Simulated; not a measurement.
Band-structure calculation of HfS$_{2}$ (part 2 of 2)

The same run, continued: HfS$_{2}$ (3 atoms in the cell); DFT, r2SCAN with spin-orbit coupling, plane waves, PAW; cutoff 500 eV, 12×12×4 k-mesh, Fermi–Dirac smearing of 0.02 eV. The structure was built on a prototype by a generator. The geometry comes from this level: r2scan-rvv10 (a point of a series of strains). It belongs to a series of runs on one base structure; here: uniaxial_z strain -3.0%.

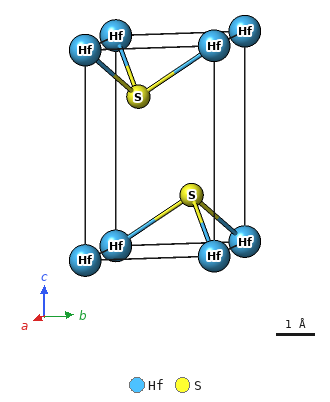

Figure 1. The structure as given in the input (ball-and-stick view of the cell of the calculation, seen slightly off an axis). An atom can appear more than once, as a periodic image.

## File rho_z.tsv, continued
```
4.561606	4.008552e-1	0.000000e0	0.000000e0	0.000000e0	0.000000e0
4.688317	4.153574e-1	0.000000e0	0.000000e0	0.000000e0	0.000000e0
4.815028	4.417012e-1	0.000000e0	0.000000e0	0.000000e0	0.000000e0
4.941740	5.142526e-1	0.000000e0	0.000000e0	0.000000e0	0.000000e0
5.068451	6.820829e-1	0.000000e0	0.000000e0	0.000000e0	0.000000e0
5.195162	9.842785e-1	0.000000e0	0.000000e0	0.000000e0	0.000000e0
5.321874	1.412630e0	0.000000e0	0.000000e0	0.000000e0	0.000000e0
5.448585	1.885274e0	0.000000e0	0.000000e0	0.000000e0	0.000000e0
5.575296	2.261819e0	0.000000e0	0.000000e0	0.000000e0	0.000000e0
```

## File v_z.tsv
```
# z_ang	v_es[eV]	v_tot[eV]	b_x[eV]	b_y[eV]	b_z[eV]
# format = dft-planar-average/11
# xc	r2scan
# density_cutoff_ev	2000
# datasets	Hf=:simpson_from_first_knot:soft:shift=0	S=:simpson_from_first_knot:soft:shift=0
# lattice	3.630295958	-0.000000000	0.000000000
# lattice	-1.815147979	3.143928523	0.000000000
# lattice	0.000000000	0.000000000	5.702007406
# sites	3
# site	72	0.000000000	0.000000000	0.000000000
# site	16	0.000000000	2.095952349	1.431704655
# site	16	1.815147979	1.047976174	4.270302751
0.000000	-6.210673e-1	-1.431329e1	0.000000e0	0.000000e0	0.000000e0
0.126711	-4.906461e-1	-1.409240e1	0.000000e0	0.000000e0	0.000000e0
0.253423	-8.795501e-2	-1.344586e1	0.000000e0	0.000000e0	0.000000e0
0.380134	6.015128e-1	-1.245506e1	0.000000e0	0.000000e0	0.000000e0
0.506845	1.531319e0	-1.119239e1	0.000000e0	0.000000e0	0.000000e0
0.633556	2.444789e0	-9.974572e0	0.000000e0	0.000000e0	0.000000e0
0.760268	3.020872e0	-9.111639e0	0.000000e0	0.000000e0	0.000000e0
0.886979	3.225801e0	-8.677068e0	0.000000e0	0.000000e0	0.000000e0
1.013690	3.283656e0	-8.560939e0	0.000000e0	0.000000e0	0.000000e0
1.140401	3.452527e0	-8.460846e0	0.000000e0	0.000000e0	0.000000e0
1.267113	3.797464e0	-8.203478e0	0.000000e0	0.000000e0	0.000000e0
1.393824	4.254317e0	-7.660958e0	0.000000e0	0.000000e0	0.000000e0
1.520535	4.808399e0	-6.841277e0	0.000000e0	0.000000e0	0.000000e0
1.647247	5.515951e0	-5.679017e0	0.000000e0	0.000000e0	0.000000e0
1.773958	6.510712e0	-4.121291e0	0.000000e0	0.000000e0	0.000000e0
1.900669	7.930366e0	-2.099513e0	0.000000e0	0.000000e0	0.000000e0
2.027380	9.717348e0	4.019013e-1	0.000000e0	0.000000e0	0.000000e0
2.154092	1.152025e1	2.970569e0	0.000000e0	0.000000e0	0.000000e0
2.280803	1.294557e1	5.152437e0	0.000000e0	0.000000e0	0.000000e0
2.407514	1.386841e1	6.796142e0	0.000000e0	0.000000e0	0.000000e0
2.534226	1.443372e1	8.007195e0	0.000000e0	0.000000e0	0.000000e0
2.660937	1.476849e1	8.885134e0	0.000000e0	0.000000e0	0.000000e0
2.787648	1.492325e1	9.470551e0	0.000000e0	0.000000e0	0.000000e0
2.914359	1.492325e1	9.470551e0	0.000000e0	0.000000e0	0.000000e0
3.041071	1.476849e1	8.885134e0	0.000000e0	0.000000e0	0.000000e0
3.167782	1.443372e1	8.007195e0	0.000000e0	0.000000e0	0.000000e0
3.294493	1.386841e1	6.796142e0	0.000000e0	0.000000e0	0.000000e0
3.421204	1.294557e1	5.152437e0	0.000000e0	0.000000e0	0.000000e0
3.547916	1.152025e1	2.970569e0	0.000000e0	0.000000e0	0.000000e0
3.674627	9.717348e0	4.019013e-1	0.000000e0	0.000000e0	0.000000e0
3.801338	7.930366e0	-2.099513e0	0.000000e0	0.000000e0	0.000000e0
3.928050	6.510712e0	-4.121291e0	0.000000e0	0.000000e0	0.000000e0
4.054761	5.515951e0	-5.679017e0	0.000000e0	0.000000e0	0.000000e0
4.181472	4.808399e0	-6.841277e0	0.000000e0	0.000000e0	0.000000e0
4.308183	4.254317e0	-7.660958e0	0.000000e0	0.000000e0	0.000000e0
4.434895	3.797464e0	-8.203478e0	0.000000e0	0.000000e0	0.000000e0
4.561606	3.452527e0	-8.460846e0	0.000000e0	0.000000e0	0.000000e0
4.688317	3.283656e0	-8.560939e0	0.000000e0	0.000000e0	0.000000e0
4.815028	3.225801e0	-8.677068e0	0.000000e0	0.000000e0	0.000000e0
4.941740	3.020872e0	-9.111639e0	0.000000e0	0.000000e0	0.000000e0
5.068451	2.444789e0	-9.974572e0	0.000000e0	0.000000e0	0.000000e0
5.195162	1.531319e0	-1.119239e1	0.000000e0	0.000000e0	0.000000e0
5.321874	6.015128e-1	-1.245506e1	0.000000e0	0.000000e0	0.000000e0
5.448585	-8.795501e-2	-1.344586e1	0.000000e0	0.000000e0	0.000000e0
5.575296	-4.906461e-1	-1.409240e1	0.000000e0	0.000000e0	0.000000e0
```

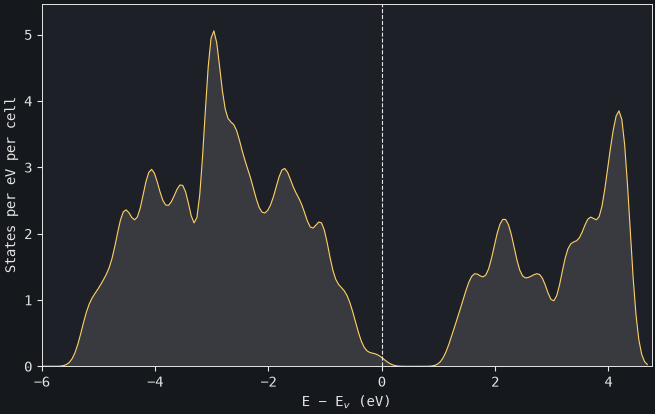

Figure 2. Density of states (the curve is built from the levels of the k mesh with Gaussians 0.3 eV wide, which also blur the band edges), with energies from the valence-band top. There is a gap of 1.18 eV on the k-point mesh. Small ripples come from the finite k-point mesh.

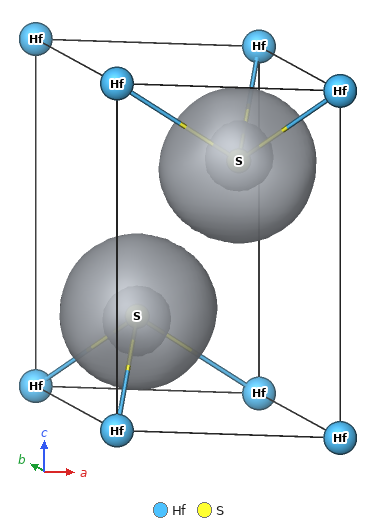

Figure 3. Isosurface of the ELF at 0.7 (grey), seen slightly off an axis. Core shells and regions of very low density are left out. Sticks mark near contacts. The outline is the cell set on symmetry axes. Values along some short contacts: Hf–S (2.54 Å): the ELF is about 0.40 at the midpoint. The fields are those of the smooth PAW valence density.

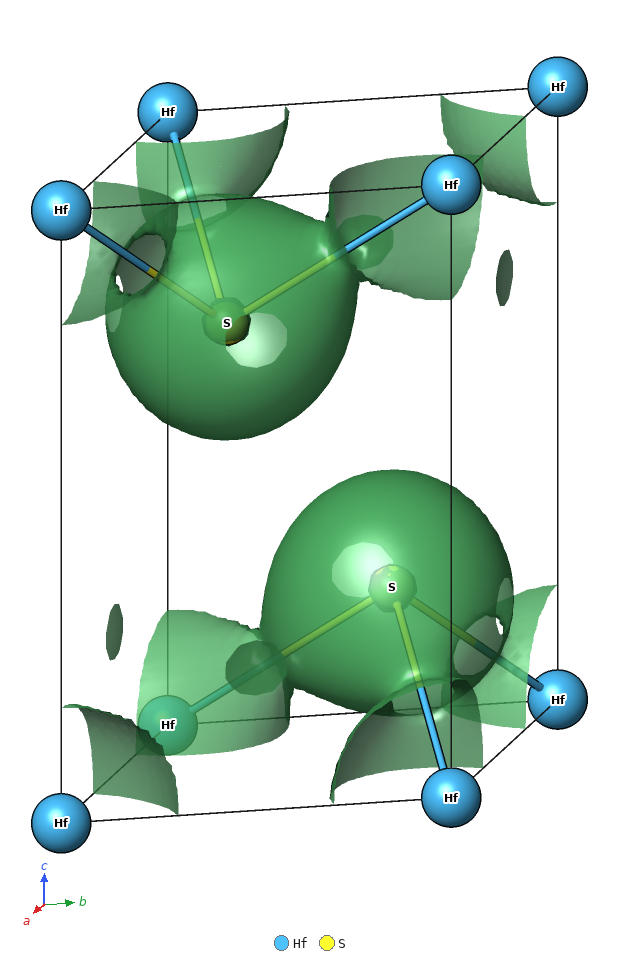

Figure 4. Isosurface of the valence pseudo-density at 0.4 e/Å³ (green), seen slightly off an axis. Sticks mark near contacts. The outline is the cell set on symmetry axes. At this value the density is joined into sheets; it holds about 85 % of the electrons treated as valence (semicore included). On the grid the lowest density along these lines, outside the cores, is 0.47 e/Å³ (Hf–S, 2.54 Å).

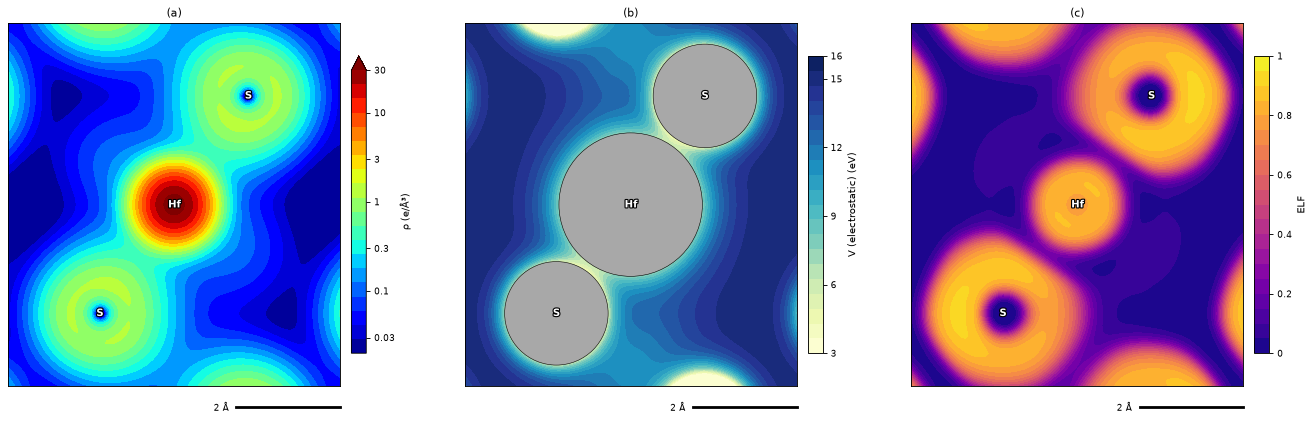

Figure 5. (a) valence electron density; (b) electrostatic potential (local pseudopotential plus Hartree) felt by an electron; (c) electron localisation function on the (110) plane of the conventional cell. Grey discs, where drawn, cover atomic cores. Atoms in the plane: Hf and S. Hf–S (2.54 Å): the density is about 0.47 e/Å³ at the midpoint; the ELF is about 0.40 at the midpoint. Away from the nuclei the density in this plane falls to 0.01 e/Å³ at its lowest. The strong features right at Hf lie inside the PAW spheres (semicore, d or f shells) and say nothing about bonding. Outside the cores the potential energy rises away from the atoms and is highest about 2.1 Å from the nearest atoms; outside the discs it spans about 11 eV, and its zero is arbitrary.

The run was set up as follows.

## Input
```yaml
crystal:
  lattice:
    - [3.6302959585, 0.0, 0.0]
    - [-1.8151479792, 3.1439285233, 0.0]
    - [0.0, 0.0, 5.7020074061]
  atoms:
    - { symbol: Hf, position: [0.0, 0.0, 0.0] }
    - { symbol: S, position: [0.3333333333, 0.6666666667, 0.251087828] }
    - { symbol: S, position: [0.6666666667, 0.3333333333, 0.748912172] }
kpoints:
  mp_grid: { grid: [12, 12, 4] }
  band_path:
    path:
      - [0.0, 0.0, 0.0]
      - [0.5, 0.0, 0.0]
      - [0.3333333333, 0.3333333333, 0.0]
      - [0.0, 0.0, 0.5]
      - [0.5, 0.0, 0.5]
      - [0.3333333333, 0.3333333333, 0.5]
      - [0.0, 0.25, 0.25]
      - [0.0, 0.5, 0.5]
    npoints: 1
hamiltonian:
  xc: r2scan
scf:
  occupations: { method: fermi_dirac, width: 0.02 }
  n_extra_bands: 8
magnetization:
  noncollinear: true
  spin_orbit: true
output:
  forces: true
  stress: true
  eigenvalues: true
  write_density: true
  write_potential: true
  elf: true
  volumetric_format: npy
```

## Results in brief

```json
{"quantity": "outcome", "value": "converged"}
{"quantity": "space group (tolerance 0.01 Å)", "value": "P-3m1 (164)"}
{"quantity": "electrons treated", "value": "38"}
{"quantity": "free energy", "value": "−17523.9464 eV"}
{"quantity": "Fermi energy", "value": "10.086 eV"}
{"quantity": "gap on the k-point mesh", "value": "1.18 eV"}
{"quantity": "net moment of the cell", "value": "0.00 μB"}
{"quantity": "integrated absolute moment", "value": "0.00 μB"}
{"quantity": "pressure", "value": "1.57 GPa"}
{"quantity": "largest force (length of the vector)", "value": "0.052 eV/Å"}
{"quantity": "hardware", "value": "1 × NVIDIA H100 80GB HBM3, 2 threads of AMD EPYC (Zen 3), 144 GiB of memory available, shared host"}
{"quantity": "wall time", "value": "20 s (CPU time 33 s)"}
{"quantity": "peak memory", "value": "1.6 GiB"}
```
